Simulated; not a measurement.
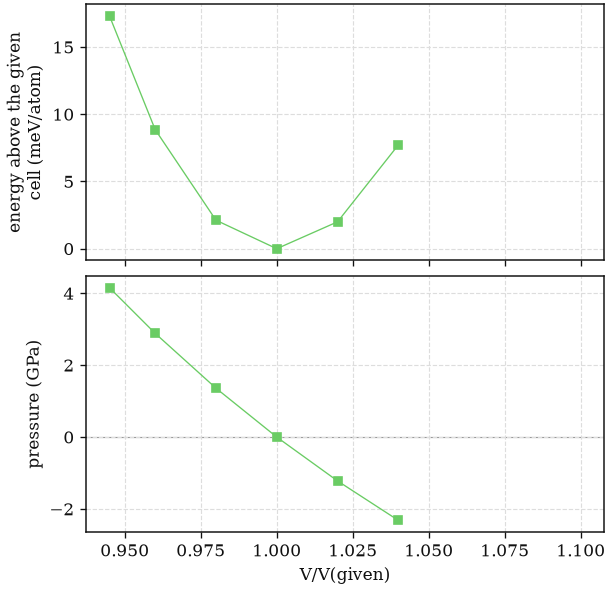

Plotted: energy above the given cell and pressure against V/V(given) for YHg, space group Pm-3m (No. 221) (cell built by us, not taken from a database).

Cell as given: a = 3.728 Å, b = 3.728 Å, c = 3.728 Å, α = 90.00°, β = 90.00°, γ = 90.00°; 2 atoms.

How it was computed, with an electronic-structure code: plane-wave density functional theory, PAW datasets, Gaussian smearing 0.05 eV: equation of state, the given cell scaled in volume with shape and atoms relaxed at each volume (as far as symmetry leaves them free); third-order Birch-Murnaghan fit. Level: PBE, no spin polarisation.

- PAW set: soft_2
- wave cutoff: 420 eV
- k mesh: 10×10×10
- symmetry use: detected

V(given) is 25.91 Å³/atom.

The points at V/V(given) 1.070 and 1.100 are left out of the plot. What values does the calculation give there?

| V/V(given) | energy above the given cell (meV/atom) | pressure (GPa) |
| --- | --- | --- |
| 1.070 | 22.48 | −3.755 |
| 1.100 | 43.68 | −4.973 |

Cost: 8 of the runs behind this (PBE single point; inputs of 2 atoms) took 1.5 to 10 s of wall time each (median 1.8 s), on 2 threads of Arm Neoverse V1. The hosts were shared, so the times are rough. The program was a development build.
